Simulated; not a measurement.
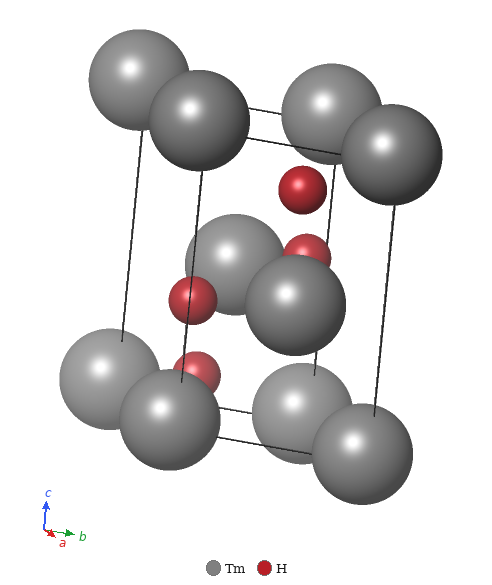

Crystal structure, spheres-only style, seen slightly off an axis. The outline marks the cell (the run's own, in a reduced setting).

```yaml
crystal:
  lattice:
    - [-2.54377, -2.54467, 0.02152]
    - [-2.51712, -0.00513, -2.57375]
    - [2.50751, -5.03156, -2.57440]
  atoms:
    - { symbol: Tm, position: [0.95291, 0.97405, 0.02395] }
    - { symbol: Tm, position: [0.01150, 0.53863, 0.47949] }
    - { symbol: H, position: [0.79493, 0.58860, 0.84058] }
    - { symbol: H, position: [0.69188, 0.11745, 0.40371] }
    - { symbol: H, position: [0.27991, 0.81144, 0.56912] }
    - { symbol: H, position: [0.26506, 0.31157, 0.11704] }
```

Results below were computed with DFT, PAW plane waves, PBE; the settings were E_cut = 420 eV, k-points about 0.36 Å⁻¹ apart, Fermi-Dirac smearing of 0.1 eV, no spin polarisation (a spin-restricted run, not always the ground state). The pressure of the cell is 10 GPa.

Give the Bader charge of each element.

Tm +1.38 to +1.42 e; H -0.74 to -0.67 e.

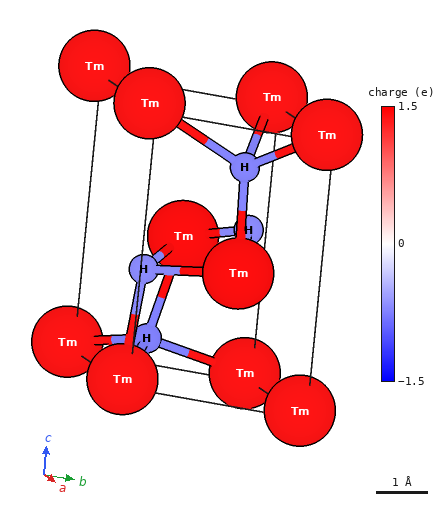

The atoms coloured by those charges.

The geometry is that of a known structure type with the cell strained and the atoms shaken on purpose, without relaxation. It went into a calculation with the program.

At this level of theory the cell isn't at rest (compressed, at 10 GPa and force components up to 2.7 eV/Å), so its distances can differ from those at equilibrium, the more so the softer the solid.

Run time: the run behind this (6 atoms in its input) took 73 s of wall time on one thread (processor not recorded). The program was a development build.
